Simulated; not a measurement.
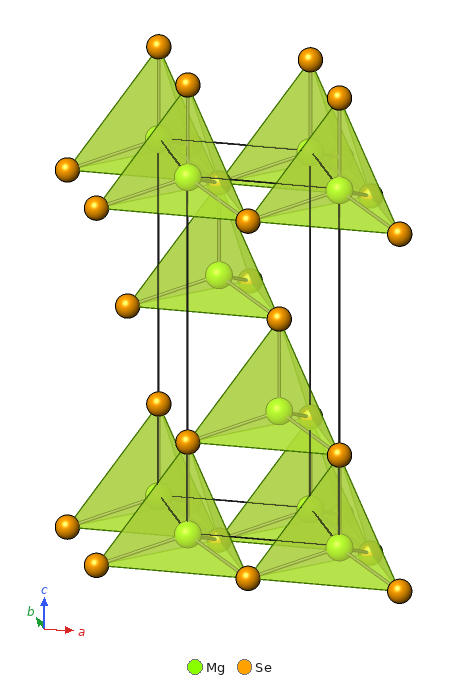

Crystal structure, polyhedral style, seen slightly off an axis. Lines trace the edges of the conventional unit cell. Some neighbours outside the box are added.

MgSe, space group R3m (No. 160), a = 4.373 Å, b = 4.373 Å, c = 10.001 Å, α = 90.00°, β = 90.00°, γ = 120.00°. The cell started as a structure type filled with these elements by a generator (whether the compound takes this form wasn't checked). The cell was then strained or its atoms displaced on purpose. It was run through an electronic-structure code as a DFT input.

This one geometry was computed with an electronic-structure code (DFT, plane waves, PAW) at four levels of theory: r2SCAN with spin-orbit coupling, PBE, HSE06 and r2SCAN. It was relaxed with r2SCAN and then strained.

How does the band gap change with the level of theory?

PBE: a gap of 2.17 eV, direct; r2SCAN with spin-orbit coupling: a gap of 2.76 eV, direct; r2SCAN: a gap of 2.82 eV, direct; HSE06: a gap of 3.10 eV, direct.

Collect the results in a table.

| level | cutoff (eV) | k-mesh of the run's cell | gap (eV) | pressure (GPa) |
| --- | --- | --- | --- | --- |
| r2SCAN with spin-orbit coupling | 500 | 8×8×8 | 2.76 | -2.3 |
| PBE | 420 | 8×8×8 | 2.17 | -1.1 |
| HSE06 | 420 | 6×6×6 | 3.10 | -2.1 |
| r2SCAN | 500 | 8×8×8 | 2.82 | -2.3 |

Gaps are taken on the k-mesh or band path of each run.

Time and hardware: 4 timed runs behind this (inputs of 2 atoms) took 2 to 26 s of wall time each, on 2 threads of AMD EPYC 7R13 (Zen 3), plus one NVIDIA H100 GPU for 2 of the runs. Of these: PBE single point, 2 s on 2 threads; r2SCAN single point, 4.8 s on 2 threads; HSE06 single point, 26 s on one NVIDIA H100 GPU, with 2 threads. Each time covers all that its run computed. The hosts were shared with other jobs. The program was a development build.
